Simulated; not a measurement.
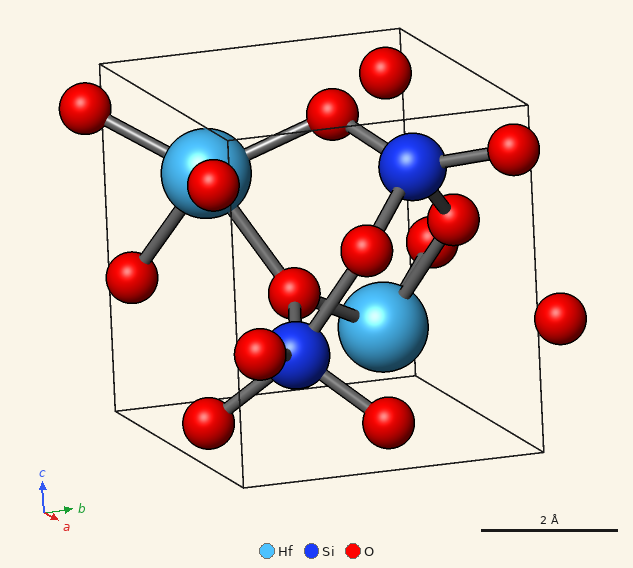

An orthographic ball-and-stick view of the structure, slightly off an axis. The conventional unit cell is outlined; an atom on or near a face, edge or corner is repeated at each equivalent position.

HfSiO4, space group Pc (No. 7), a = 4.66 Å, b = 4.86 Å, c = 5.21 Å, α = 90.00°, β = 96.33°, γ = 90.00°.

Level of theory and settings: unnamed code, DFT, r2SCAN, plane waves, PAW, plane waves up to 500 eV, k-points about 0.30 Å⁻¹ apart, Fermi-Dirac smearing of 0.02 eV, no spin polarisation.

Predict the gap.

Answer. An insulator at this level, with a gap of 4.83 eV, indirect; the smallest direct gap is 4.86 eV.

Starting structure: a structure type filled with these elements by a generator (whether the compound takes this form wasn't checked). It is drawn as it came out of a relaxation with the program, DFT, r2SCAN, plane waves, PAW.

Time and hardware: the r2SCAN relaxation behind this (12 atoms in its input) needed 42 s on one NVIDIA H100 GPU, with 2 threads of AMD EPYC 7R13 (Zen 3). The host was shared, so the time is rough. The program was a development build.
